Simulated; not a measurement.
Convergence test: the k-point mesh is varied and all else is held.
System: LaAs (F-43m, 2 atoms in the cell).
Method: DFT, PBE, all-electron LAPW, scalar-relativistic; cutoff 204.29 eV, Fermi–Dirac smearing of 0.03 eV.
ΔE is the free energy less its value at the densest setting, 14×14×14.
Dashed lines or grey bands mark the tolerance: 1 meV/atom and 0.1 GPa.
Values: 3×3×3, 5×5×5, 8×8×8 and 14×14×14.

How do the results converge (to 1 meV/atom and 0.1 GPa)?

The free energy is within 1 meV/atom of the densest setting's value from 5×5×5 on. It is off by +8.7 meV/atom at 3×3×3. The pressure is within 0.1 GPa of the densest setting's value from 5×5×5 on. It is 0.21 GPa at 3×3×3 and 0.05 GPa at 14×14×14.

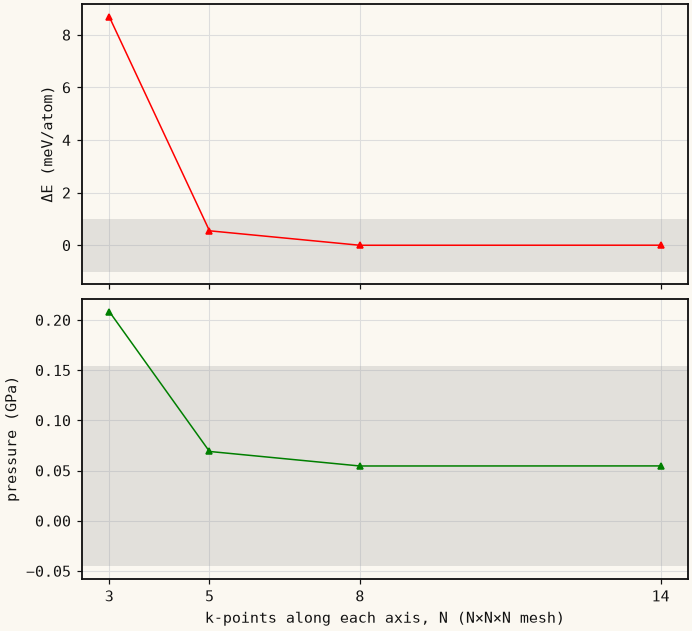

Run times: 4 timed runs behind this (inputs of 2 atoms) took 2.6 to 35 s of wall time each, on one thread of AMD EPYC 9B14 (Zen 4). The hosts were shared, and the program was a development build.
